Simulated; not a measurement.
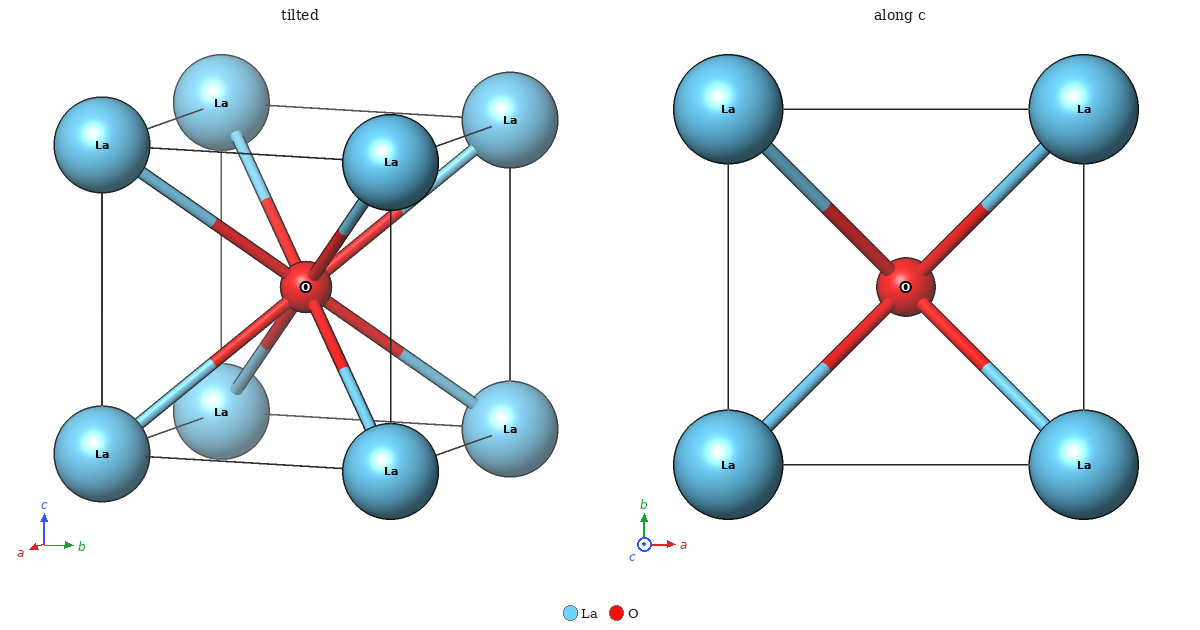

Ball-and-stick drawing of the structure, looking slightly off an axis and along the c axis. The conventional unit cell is outlined; an atom on or near a face, edge or corner is repeated at each equivalent position.

LaO, caesium chloride (CsCl, B2) type, space group Pm-3m (No. 221), a = 3.160 Å, b = 3.160 Å, c = 3.160 Å, α = 90.00°, β = 90.00°, γ = 90.00°. Starting structure: a structure type filled with these elements by a generator (whether the compound takes this form wasn't checked). Earlier steps of the study, as a rule a relaxation of our own, may have changed the cell and positions, so they can lie some per cent off the listed ones. It was run through an electronic-structure code as a DFT input.

This one geometry was computed with an electronic-structure code (DFT, plane waves, PAW) at five levels of theory: r2SCAN, LDA, PBEsol, PBE with spin-orbit coupling and PBE.

> Which level gives the highest pressure at this volume, and what does that say about its equilibrium volume?

Highest: PBE with spin-orbit coupling (0.0 GPa) and PBE (-0.1 GPa), which points to the largest equilibrium volume. Lowest, with the smallest volume: LDA (-9.5 GPa). Levels within 0.5 GPa of each other can't be told apart.

> How does the band gap change with the level of theory?

All levels give a metal.

> Collect the results in a table.

| level | cutoff (eV) | k-mesh of the run's cell | gap (eV) | pressure (GPa) |
| --- | --- | --- | --- | --- |
| r2SCAN | 500 | 12×12×12 | metal | -1.6 |
| LDA | 420 | 12×12×12 | metal | -9.5 |
| PBEsol | 420 | 12×12×12 | metal | -6.1 |
| PBE with spin-orbit coupling | 420 | 12×12×12 | metal | 0.0 |
| PBE | 420 | 12×12×12 | metal | -0.1 |

Gaps are taken on the k-mesh or band path of each run.

Wall-clock times with 2 atoms in the input: PBE single point, 1.1 s; LDA single point, 1.4 s; PBEsol single point, 1.4 s; r2SCAN single point, 3 s; PBE single point with spin-orbit coupling, 9.8 s. They ran on 2 threads of Arm Neoverse V2. Launch command: `dft run input.yaml --threads 2 --pin off --max-ram 2662MiB --backend cpu --events-out ev --progress --plain --runs-dir out`. The times give a sense of scale, and aren't a controlled comparison. The hosts were shared, so the times are rough. The program was a development build.
